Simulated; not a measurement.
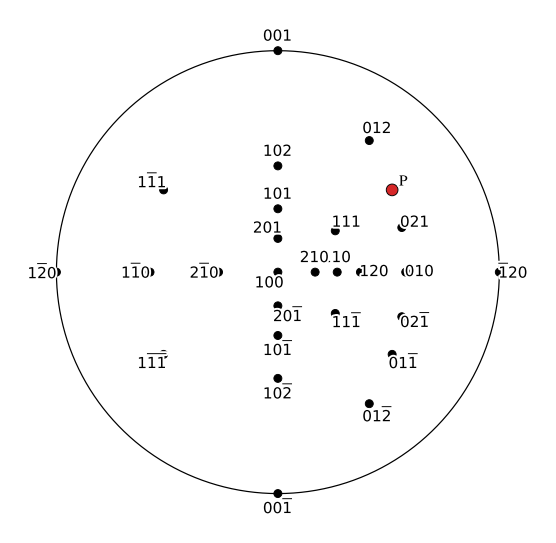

Crystal: CdTe, the geometry relaxed with DFT, HSE06, plane waves, PAW; the starting structure was generated, so it need not be a known form of this composition. Stereographic projection of plane normals (upper hemisphere) centred on (1 0 0). All values are computed from the atomic coordinates in the standard setting (tolerance 0.002 Å).

a = 4.861 Å, b = 4.861 Å, c = 6.754 Å, α = 90.00°, β = 90.00°, γ = 120.00°.

> Index the pole marked P.

P is (0 1 1), in four indices (0 1 −1 1), 64.9° from the centre.

> What is the angle between the normals of (0 0 1) and (2 1 0), and what are their d_hkl = 1/|g|?

90.0°; d = 6.754 Å and 1.591 Å.

Run time: the HSE06 relaxation behind this (4 atoms in its input) took 13 min on 2 threads (processor not recorded). The program was a development build.
